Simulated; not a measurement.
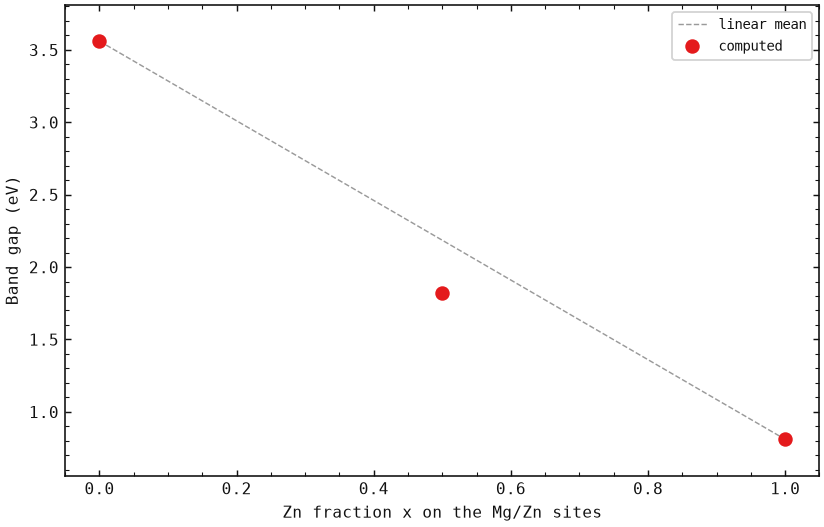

Band gap against composition for ordered alloys between MgO (x = 0) and ZnO (x = 1) on the wurtzite lattice, each cell relaxed with r2SCAN. Gaps are the smallest over the k points computed, and direct or indirect in the zone of each ordered cell. Computed with an electronic-structure code: PBE, built-in PAW set, no spin polarisation, no spin-orbit coupling.

> How large is the bowing?

With b = (linear mean − gap)/[x(1 − x)], the cells give 1.4 eV for MgZnO2 (P3m1).

```
  cell     x  atoms  space group  volume (Å³/atom)  gap (eV)    kind
   MgO  0.00      4       P6_3mc             11.79      3.56  direct
MgZnO2  0.50      4         P3m1             11.81      1.82  direct
   ZnO  1.00      4       P6_3mc             11.81      0.81  direct
```

The end compounds differ by 0.1 % in lattice parameter (cube root of the volume). Small ordered cells aren't random alloys; their gaps depend on the ordering. LDA, GGA and most meta-GGA functionals understate gaps. The usual form of MgO is rocksalt. MgZnO2: the cell was built by a generator and needn't be a form met in nature.

Wall times with 4 atoms in the input: PBE single point (2 runs), 5.5 to 11 s each on 2 threads (processor not recorded); PBE band structure, 9.5 s on 2 threads of Arm Neoverse V1. The times give a sense of scale, and aren't a controlled comparison. Some hosts were shared, and the program was a development build.
